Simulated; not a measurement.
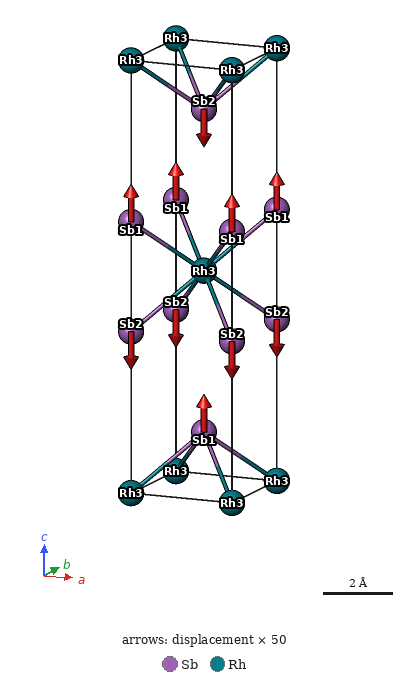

A relaxation of crystalline Sb$_{2}$Rh (built on the MoSi2 (C11b)_139 type). The starting structure is drawn; red arrows show the displacements (the part carried along by the change of the cell is left out), magnified 50 times.

Style: ball-and-stick. Shown: the conventional cell (2 times the calculation's cell), slightly off an axis. Lengths and directions refer to the drawn axes.

Case: MoSi2 (C11b) type (I4/mmm, No. 139).

Level of theory: DFT PBE, scalar-relativistic, plane waves, PAW. (plane-wave cutoff 420 eV; k-point mesh 20 × 20 × 20; occupations gaussian; smearing width 0.1 eV; no spin polarisation; cell and atoms relaxed; force threshold 0.01 eV/Å; at most 80 steps)

Question: What happened in the run?

Answer: The energy falls by 1.1 meV per atom in 3 accepted moves (4 points after the start). Largest force component: 0.015 eV/Å at the start, 0.00012 eV/Å at the end. The pressure goes from −0.05 to 0.00 GPa. At 1 point the geometry stayed and the basis and grid were re-selected for the new cell (energy shift of 0.1 meV per atom at most each time). The largest moves relative to the cell, 0.023 Å, are those of Sb1 and Sb2. Sb2 goes along −c. Rh stays in place. Cell: a = b 3.244 → 3.253 Å (+0.3 %), c 13.021 → 12.785 Å (−1.8 %). Volume −1.3 %. The space group stays I4/mmm (No. 139).

Timing: the PBE cell relaxation behind this (3 atoms in its input) needed 2.5 min (wall time) on one thread of Intel Xeon 6975P-C (Granite Rapids), with a peak memory of 1.2 GiB. Launch command: `dft run input.yaml --threads 1 --pin off --max-ram 2560MiB --backend cpu --events-out ev --progress --plain --runs-dir out`. The host was shared with other jobs. The program was a development build.
